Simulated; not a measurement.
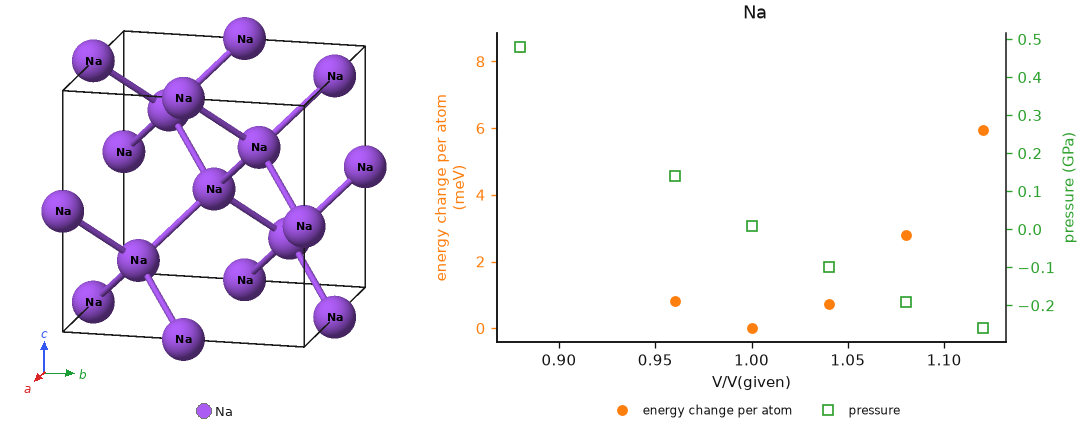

The picture above shows the energy change per atom and pressure against V/V(given) for Na, space group Fd-3m (No. 227). The conventional cell is drawn beside the plot.

The given structure:
```
Na
1.0
     0.00000    3.78516    3.78516
     3.78516    0.00000    3.78516
     3.78516    3.78516    0.00000
Na
2
Direct
  0.12500 0.12500 0.12500
  0.87500 0.87500 0.87500
```

Computed with an electronic-structure code: plane-wave DFT, scalar-relativistic PAW made under PBE with cores redone for the functional, no dispersion; the given relaxed cell is scaled uniformly, energy at zero smearing counts from the unscaled cell, pressure at the given Fermi-Dirac smearing is positive in compression. Level: PBE, no spin polarisation.

wave cutoff 420 eV; smearing width 0.1 eV; k mesh 8×8×8.

V(given) is 54.23 Å³/atom.

The point at V/V(given) 0.92 is left out of the plot. What does the calculation give there?

```tsv
V/V(given)	energy change per atom (meV)	pressure (GPa)
0.92	3.50	0.29
```

Cost: 7 timed runs behind this (PBE equation of state; inputs of 2 atoms) needed 2.3 to 4 s of wall time each (median 2.6 s), on one thread of Intel Xeon Platinum 8259CL (Skylake/Cascade Lake). The hosts were shared with other jobs. The program was a development build.
